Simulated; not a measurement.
Au

Input

```
crystal:
  lattice:
    - [-2.9743917427, 3.3833619228, 1.3391673577]
    - [3.3833619228, -2.9743917427, 1.3391673577]
    - [1.9382920456, 1.9382920456, -0.5901377239]
  atoms:
    - { symbol: Au, position: [0.007314919, 0.992685081, 0.0] }
    - { symbol: Au, position: [0.742685081, 0.257314919, 0.5] }
hamiltonian:
  xc: lda
  pseudopotentials:
    kind: paw_fr
    paw:
      Au: "pseudopotentials/Au.paw"
basis:
  ecutwfc: 420
  fft_grid_basis: typed
kpoints:
  mp_grid: { grid: [12, 12, 11], shift: [0, 0, 0] }
magnetization:
  noncollinear: true
  spin_orbit: true
scf:
  occupations: { method: fermi_dirac, width: 0.1 }
output:
  write_density: true
  write_potential: true
  elf: true
  volumetric_format: npy
```

Below, planes, directions and counts refer to the conventional cell (a = 2.74 Å, b = 8.99 Å, c = 2.80 Å, α = 90.00°, β = 90.04°, γ = 90.00°).

Space group Cmcm (the symbol depends on the tolerance); set up as Au, beta-Sn type; a generated structure, not necessarily the stable one.

All numbers below come from DFT, LDA (PW92), plane waves (420 eV) with PAW, fully relativistic with spin-orbit coupling.

> What can the converged valence pseudo-density and electron localisation function tell about the bonding?

Au–Au (2.74 Å): ρ at the midpoint is about 0.38 e/Å³; the ELF is about 0.25 at the midpoint: no localised pair shows between them.
Au–Au (2.80 Å): ρ is about 0.33 e/Å³ halfway; the ELF is about 0.25 at the midpoint; no shared electron pair shows on this line.

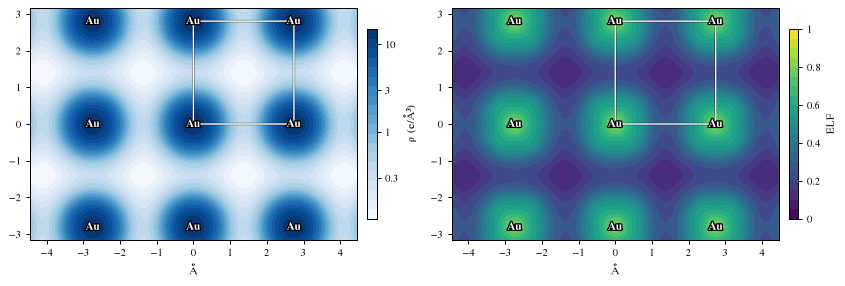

Computed valence pseudo-density and electron localisation function on the (010) plane of the conventional cell, in this order. 

The density is the valence pseudo-density of a PAW calculation; it isn't the true density close to the nuclei.

The run behind this (2 atoms in its input) needed 68 s (wall time) on 2 threads (processor not recorded). The program was a development build.
